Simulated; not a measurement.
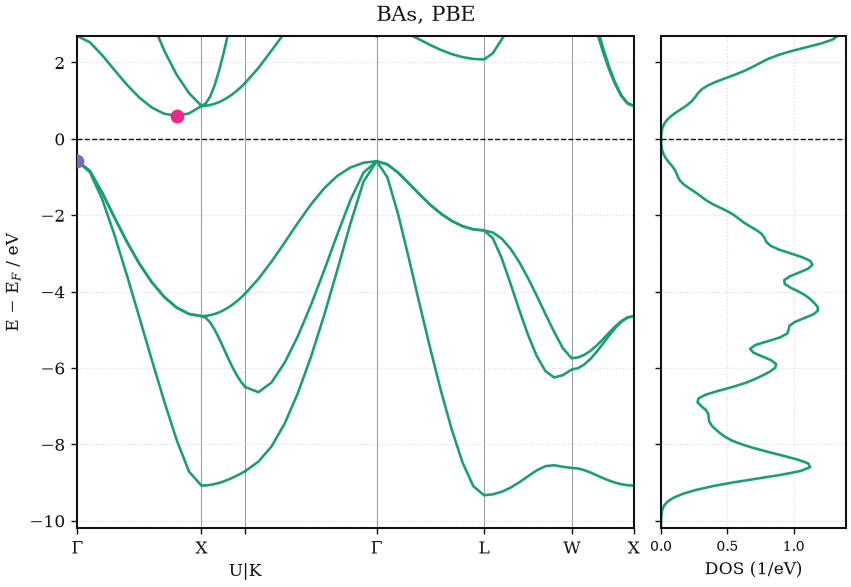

What does this figure show?

Band structure and density of states of zincblende BAs, space group F-43m, 2 atoms in the primitive cell, relaxed with r2SCAN (cubic a = 4.784 Å). Computed with an electronic-structure code: PBE, built-in PAW set, no spin polarisation, no spin-orbit coupling, 10×10×10 k mesh, 420 eV cutoff, Fermi-Dirac smearing of 0.02 eV. Energies are counted from the Fermi level. The DOS curve is built from the levels of the k mesh with Gaussians 0.55 eV wide, which also blur the band edges; ripples of that width can come from the mesh.

The material is gapped. The gap along this path is 1.19 eV and indirect, from the valence-band top at Γ to the conduction-band bottom between Γ and X; the smallest direct gap is 3.28 eV, at Γ. Three bands meet at the valence-band top at Γ: it is triply degenerate (spin aside). The direct gaps are 5.50 eV at X and 4.48 eV at L.

Spin-orbit coupling is left out, which matters for As. LDA, GGA and most meta-GGA functionals understate gaps.

Cost: the PBE band structure behind this (2 atoms in its input) needed 2.7 s on 2 threads of Arm Neoverse N1, with a peak memory of 0.29 GiB. The host was shared, so the time is rough. The program was a development build.
